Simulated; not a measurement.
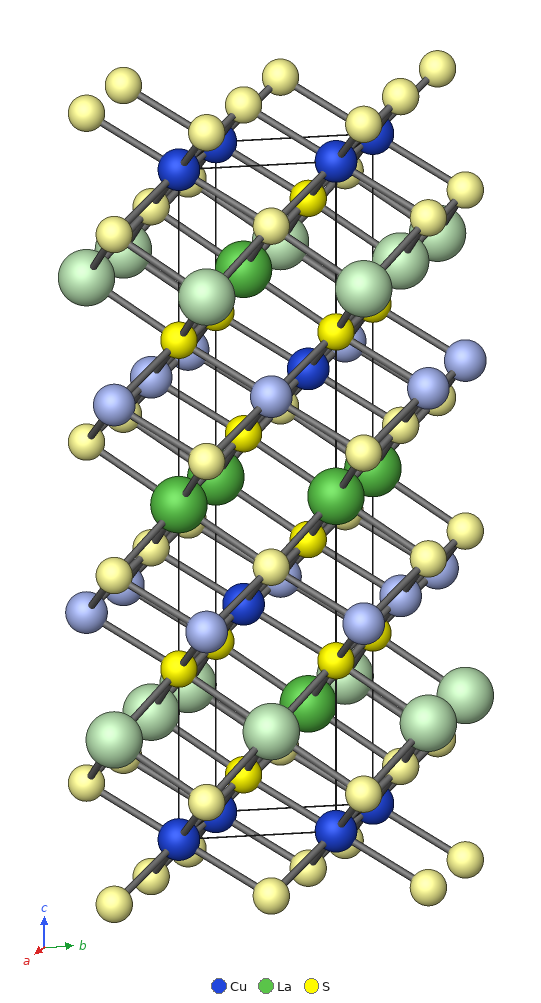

Drawn in the ball-and-stick manner and seen slightly off an axis. The conventional unit cell is outlined; an atom on or near a face, edge or corner is repeated at each equivalent position. Bonded atoms from the next cells complete the picture, in fainter colours.

LaCuS2, α-NaFeO₂ type, space group R-3m (No. 166), a = 4.338 Å, b = 4.338 Å, c = 17.963 Å, α = 90.00°, β = 90.00°, γ = 120.00°. The initial geometry was a structure type filled with these elements by a generator (whether the compound takes this form wasn't checked). The cell was then strained or its atoms displaced on purpose. It was the input of a calculation with the program.

This one geometry was computed with an electronic-structure code (DFT, plane waves, PAW) at three levels of theory: HSE06, PBE and r2SCAN. It was relaxed with r2SCAN and then strained.

> How does the band gap change with the level of theory?

PBE: a gap of 1.50 eV, indirect; r2SCAN: a gap of 2.01 eV, indirect; HSE06: a gap of 2.88 eV, indirect.

> Collect the results in a table.

| level | cutoff (eV) | k-mesh of the run's cell | gap (eV) | pressure (GPa) |
| --- | --- | --- | --- | --- |
| HSE06 | 420 | 6×6×6 | 2.88 | -6.9 |
| PBE | 420 | 8×8×8 | 1.50 | -6.8 |
| r2SCAN | 500 | 8×8×8 | 2.01 | -7.3 |

Gaps are taken on the k-mesh or band path of each run.

Wall times with 4 atoms in the input: PBE single point, 4.1 s; r2SCAN single point, 8.6 s; HSE06 single point, 4.3 min. They ran on 4 threads (processor not recorded). The times give a sense of scale, and aren't a controlled comparison. The program was a development build.
